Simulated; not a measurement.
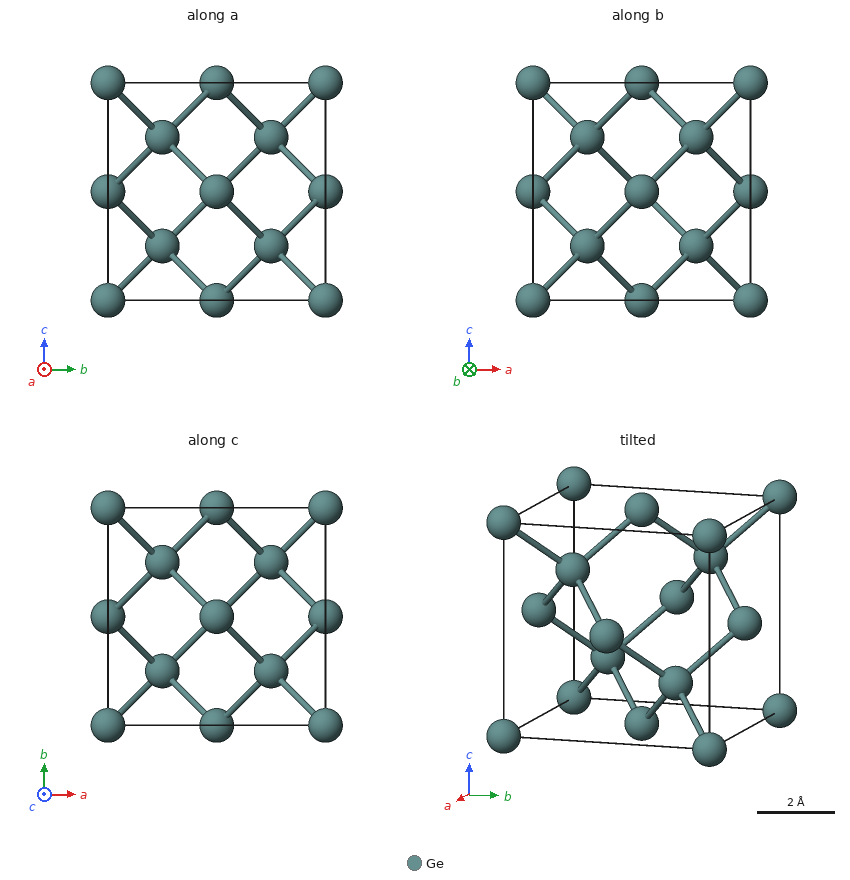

Shown here is a ball-and-stick view of the crystal, taken along the a axis, along the b axis, along the c axis and slightly off an axis. Lines trace the edges of the conventional unit cell.

Lattice parameters: a = 5.674 Å, b = 5.674 Å, c = 5.674 Å, α = 90.00°, β = 90.00°, γ = 90.00°. Put a along x and b in the xy plane.

Write down what is shown as a POSCAR file.

Answer.
```
Ge
1.0
     5.674    0.000    0.000
     0.000    5.674    0.000
     0.000    0.000    5.674
Ge
8
Direct
  0.0000 0.0000 0.0000
  0.2500 0.7500 0.7500
  0.0000 0.5000 0.5000
  0.2500 0.2500 0.2500
  0.5000 0.0000 0.5000
  0.7500 0.7500 0.2500
  0.5000 0.5000 0.0000
  0.7500 0.2500 0.7500
```

The structure was taken from a structure type filled with this element by a generator (whether the element takes this form wasn't checked). Earlier steps of the study may have refined or changed the cell and positions. A calculation with the program used it as input.

The HSE06 single point behind this (2 atoms in its input) took 33 s on 4 threads of Arm Neoverse V1, with a peak memory of 1.1 GiB. The host was shared, so the time is rough. The program was a development build.
